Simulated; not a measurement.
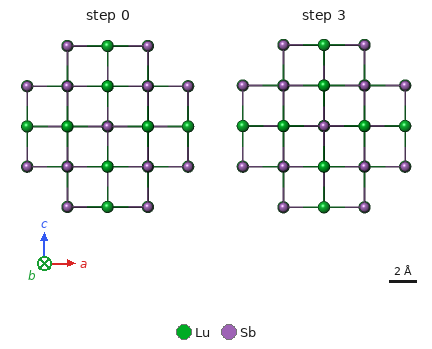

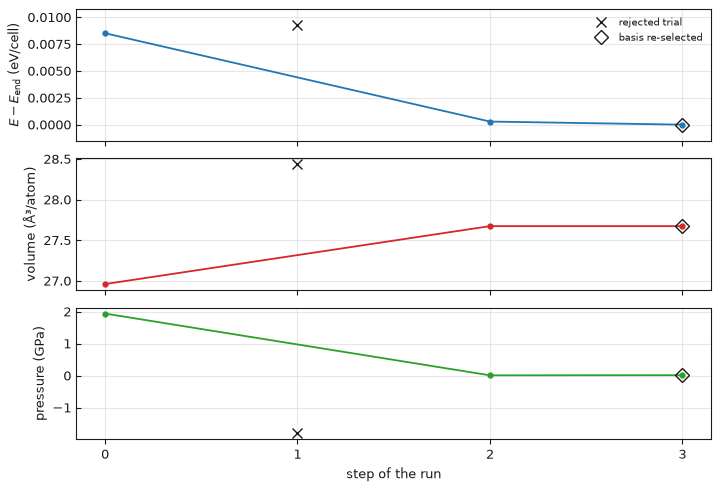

First and last geometry of a relaxation of a crystal of LuSb (built on the rocksalt type), with the history of the run. Style: ball-and-stick. Shown: the conventional cell (4 times the calculation's cell), along the b axis. Lengths and directions refer to the drawn axes.

Level of theory: DFT, r2SCAN+rVV10, plane waves, PAW.

Input file:
```yaml
crystal:
  lattice:
    - [0.0, 2.9985424381, 2.9985424381]
    - [2.9985424381, 0.0, 2.9985424381]
    - [2.9985424381, 2.9985424381, 0.0]
  atoms:
    - { symbol: Lu, position: [0.0, 0.0, 0.0] }
    - { symbol: Sb, position: [0.5, 0.5, 0.5] }
kpoints:
  mp_grid: { grid: [6, 6, 6] }
hamiltonian:
  xc: r2scan
  dispersion: rvv10
scf:
  occupations: { method: fermi_dirac, width: 0.03 }
relax:
  f_tol: 0.01
  cell: {}
  max_steps: 120
output:
  write_density: true
  write_potential: true
  elf: true
  volumetric_format: npy
```

Run as
```bash
dft run input.yaml --threads 2 --pin off --max-ram 2211MiB --backend cpu --events-out ev --progress --plain --runs-dir out
```

Did the run converge, and what did it change?

It converged. The energy falls by 8.5 meV per cell of the calculation in 1 accepted move (3 points after the start). All forces vanish by symmetry, so only the cell relaxes. Pressure: 1.94 GPa at the start and 0.01 GPa at the end. The line search rejected the trial step at point 1 of the run, counted from 0. At 1 point the geometry stayed and the basis and grid were re-selected for the new cell (energy shift of 0.3 meV per cell of the calculation at most each time). The atoms keep their places relative to the cell (all moves are under 0.005 Å). The volume changes by +2.6 %, with a = b = c 5.997 → 6.049 Å (+0.9 %). Some distances before and after: Lu1–Sb2 2.999 → 3.025 Å. The space group stays Fm-3m (No. 225). Cost: 16 s on 2 threads of Arm Neoverse V1 (shared host), peak memory 0.57 GiB.
